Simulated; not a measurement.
System: zincblende InP, space group F-43m (No. 216), 2 atoms in the primitive cell; at the first point, cubic a = 5.907 Å, relaxed at zero pressure beforehand. The cell is squeezed uniformly and kept in this structure, whether or not it stays the stable one. Method: r2SCAN, all-electron LAPW, no spin polarisation, no spin-orbit coupling, 12×12×12 k mesh, Fermi-Dirac smearing of 0.08 eV.

> How will the gap change from 0 GPa to 148 GPa?

The gap first widens from 1.03 eV to 1.76 eV at 12 GPa, then narrows to 0.48 eV at 148 GPa.

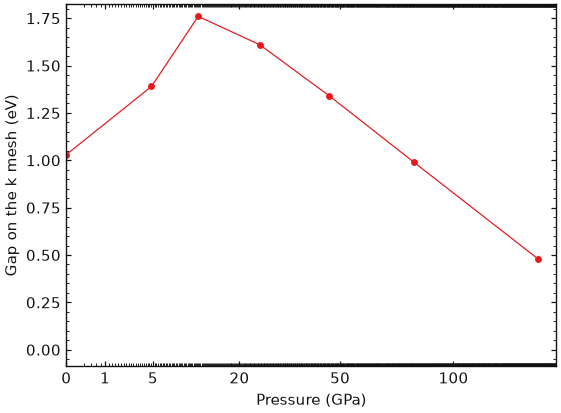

Smallest gap on the k mesh (the pressure axis goes as the square root).

| pressure | gap (eV) | V/V0 |
| --- | --- | --- |
| 0 GPa | 1.03 | 1.00 |
| 5 GPa | 1.39 | 0.94 |
| 12 GPa | 1.76 | 0.88 |
| 25 GPa | 1.61 | 0.80 |
| 46 GPa | 1.34 | 0.72 |
| 81 GPa | 0.99 | 0.64 |
| 148 GPa | 0.48 | 0.55 |

Spin-orbit coupling is left out, which matters for In. LDA, GGA and most meta-GGA functionals understate gaps.

Time and hardware: 7 timed runs behind this (inputs of 2 atoms) took 29 to 50 s of wall time each (median 37 s), on one thread of Arm Neoverse V1. The hosts were shared, and the program was a development build.
